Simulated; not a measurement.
```
CELL_PARAMETERS angstrom
10.30228 0.00000 0.00000
0.00000 10.30228 0.00000
0.00000 0.00000 10.30228
ATOMIC_POSITIONS crystal
Cs 0.25000 0.25000 0.25000
Cs 0.75000 0.75000 0.25000
Cs 0.75000 0.25000 0.75000
Cs 0.25000 0.75000 0.75000
Cs 0.75000 0.25000 0.25000
Cs 0.25000 0.75000 0.25000
Cs 0.25000 0.25000 0.75000
Cs 0.75000 0.75000 0.75000
Ti 0.00000 0.00000 0.00000
Ti 0.50000 0.50000 0.00000
Ti 0.50000 0.00000 0.50000
Ti 0.00000 0.50000 0.50000
Br 0.24116 0.00000 0.00000
Br 0.74116 0.50000 0.00000
Br 0.74116 0.00000 0.50000
Br 0.24116 0.50000 0.50000
Br 0.00000 0.24116 0.00000
Br 0.50000 0.74116 0.00000
Br 0.50000 0.24116 0.50000
Br 0.00000 0.74116 0.50000
Br 0.75884 0.00000 0.00000
Br 0.25884 0.50000 0.00000
Br 0.25884 0.00000 0.50000
Br 0.75884 0.50000 0.50000
Br 0.50000 0.25884 0.00000
Br 0.00000 0.75884 0.00000
Br 0.00000 0.25884 0.50000
Br 0.50000 0.75884 0.50000
Br 0.00000 0.00000 0.24116
Br 0.50000 0.50000 0.24116
Br 0.50000 0.00000 0.74116
Br 0.00000 0.50000 0.74116
Br 0.50000 0.00000 0.25884
Br 0.00000 0.50000 0.25884
Br 0.00000 0.00000 0.75884
Br 0.50000 0.50000 0.75884
```

Space group Fm-3m; a generated structure, not necessarily the stable one; computed without spin polarisation.

Theory: DFT LDA, scalar-relativistic, plane waves, PAW.

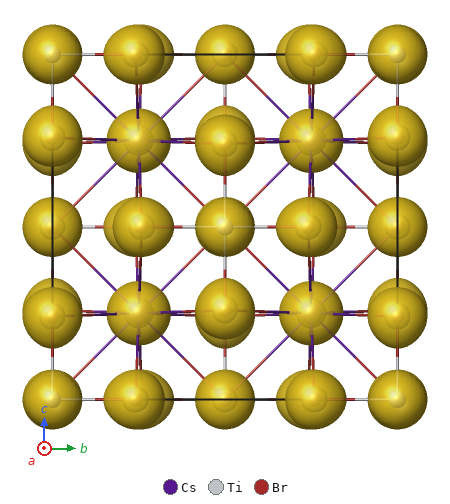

Cs₂TiBr₆. Isosurface of the valence pseudo-density at 0.8 e/Å³ (yellow), seen along the a axis. Sticks mark near contacts.

In a PAW calculation such maps are meaningful between the atoms, not at the nuclei.

**What does this surface tell about the bonding?**

At this value the density breaks into separate islands; it holds about 45 % of the electrons treated as valence (semicore included). It bridges none of the near contacts. It is pinched off along the shortest Ti–Br (2.48 Å) and Cs–Br (3.64 Å) contacts. On the grid the lowest density along these lines, outside the cores, is 0.45 e/Å³ (Ti–Br, 2.48 Å) and 0.07 e/Å³ (Cs–Br, 3.64 Å).

Timing: the LDA cell relaxation behind this (9 atoms in its input) needed 12 s of wall time on 4 threads of Intel Xeon Platinum 8488C (Sapphire Rapids), with a peak memory of 0.82 GiB. Command: `dft run input.yaml --threads 4 --pin off --max-ram 10240MiB --backend cpu --events-out ev --progress --plain --runs-dir out`. The host was shared with other jobs. The program was a development build.
